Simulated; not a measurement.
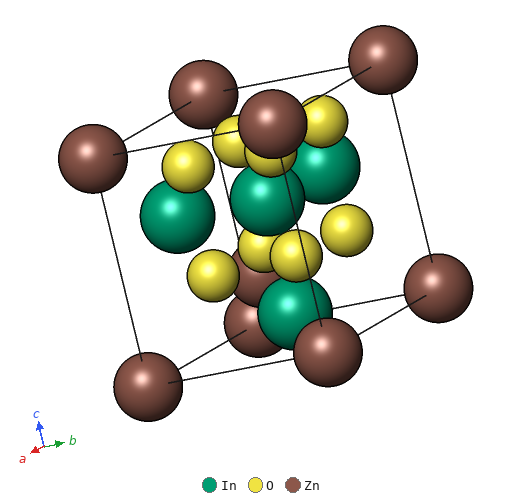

We look at a spheres-only model of the crystal slightly off an axis. The lines enclose the simulation cell; boundary atoms appear with their images.

```yaml
crystal:
  lattice:
    - [0.00000, 4.45777, 4.45777]
    - [4.45777, 0.00000, 4.45777]
    - [4.45777, 4.45777, 0.00000]
  atoms:
    - { symbol: In, position: [0.62500, 0.62500, 0.62500] }
    - { symbol: In, position: [0.12500, 0.62500, 0.62500] }
    - { symbol: In, position: [0.62500, 0.62500, 0.12500] }
    - { symbol: In, position: [0.62500, 0.12500, 0.62500] }
    - { symbol: O, position: [0.86500, 0.86500, 0.86500] }
    - { symbol: O, position: [0.84500, 0.38500, 0.38500] }
    - { symbol: O, position: [0.86500, 0.86500, 0.40500] }
    - { symbol: O, position: [0.38500, 0.84500, 0.38500] }
    - { symbol: O, position: [0.40500, 0.86500, 0.86500] }
    - { symbol: O, position: [0.38500, 0.38500, 0.38500] }
    - { symbol: O, position: [0.86500, 0.40500, 0.86500] }
    - { symbol: O, position: [0.38500, 0.38500, 0.84500] }
    - { symbol: Zn, position: [0.00000, 0.00000, 0.00000] }
    - { symbol: Zn, position: [0.25000, 0.25000, 0.25000] }
```

Theory: DFT, PAW plane waves, r2SCAN. Numerical settings: an energy cutoff of 500 eV, the zone sampled with 5×5×5 points, cold smearing of 0.049 eV, no spin polarisation.

> What does a Bader analysis give?

Zn +1.32 e; In +1.95 e; O -1.30 e.

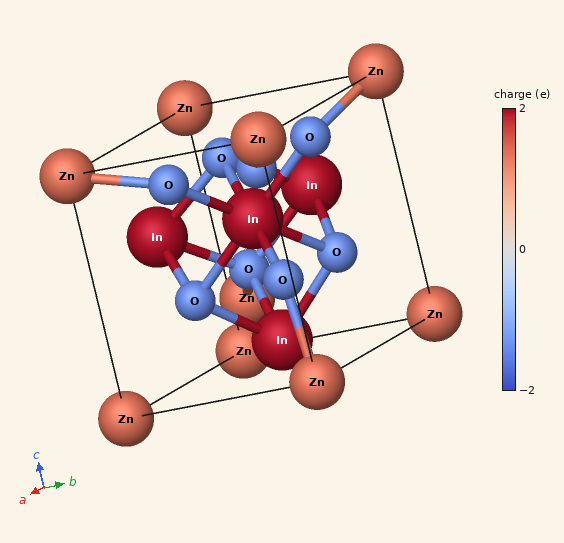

The atoms coloured by those charges.

Where the cell comes from: a generated cell, made by putting these elements into a known structure type (the compound may or may not exist in this form). No relaxation was applied. It was run through an electronic-structure code as a DFT input.

At this level of theory the cell isn't at rest (force components up to 0.8 eV/Å), so its distances can differ from those at equilibrium, the more so the softer the solid.

Timing: the run behind this (14 atoms in its input) took 3.6 min (wall time) on one thread (processor not recorded). The program was a development build.
